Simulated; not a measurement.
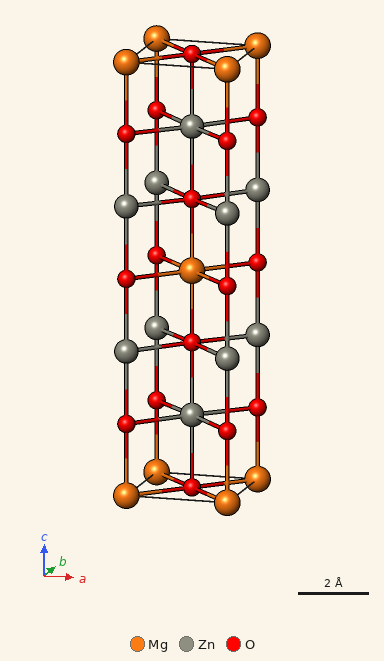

Normal modes of a crystal of MgZn₂O₃ (a generated structure), space group I4/mmm (No. 139), at the zone centre. The picture is a ball-and-stick view of the conventional cell (2 times the calculation's cell), seen slightly off an axis. Lengths and directions refer to the drawn axes.

Computed with DFT PBE, scalar-relativistic, plane waves, PAW. (plane-wave cutoff 420 eV; k-point mesh 12 × 12 × 12; occupations fixed; no spin polarisation)

Frequencies are those without the non-analytic (LO–TO) term.

> Which optical modes does it have, at what frequencies, and is it stable there?

The calculation's cell holds 6 atoms, so there are 15 optical modes, in 10 levels. The optical modes span 2E_g + 3E_u + 2A₁g + 3A₂u. No level is unstable.

```csv
level,symmetry,frequency (cm⁻¹),activity
1,E_g,123,Raman-active
2,E_u,171,infrared-active
3,A₁g,211,Raman-active
4,A₂u,227,infrared-active
5,E_u,262,infrared-active
6,E_g,320,Raman-active
7,A₂u,340,infrared-active
8,E_u,353,infrared-active
9,A₁g,453,Raman-active
10,A₂u,500,infrared-active
```

The modes drawn as arrows (one member of each degenerate set), 6 of the levels:

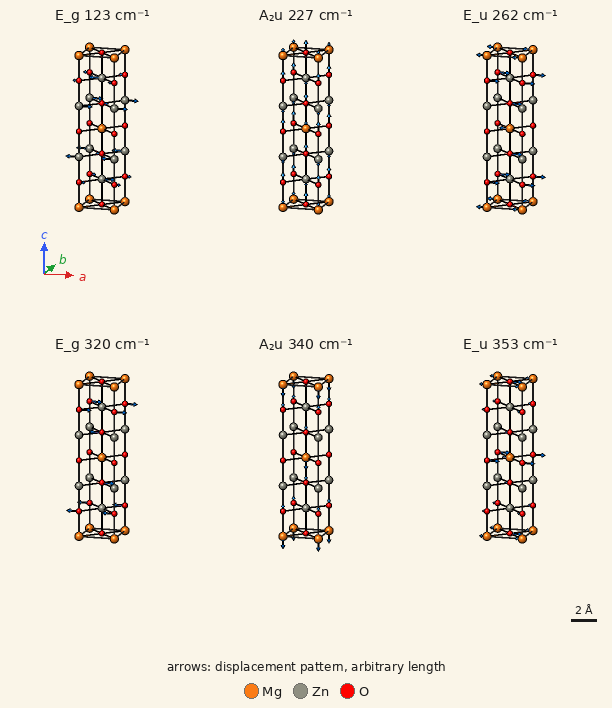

Run time: a run of the PBE phonon calculation behind this needed 8.3 min on 4 threads of Intel Xeon 6975P-C (Granite Rapids), with a peak memory of 3.9 GiB. Launch command: `dft run input.yaml --threads 4 --pin off --max-ram 8192MiB --backend cpu --events-out ev --progress --plain --runs-dir out`. The host was shared with other jobs. The program was a development build.
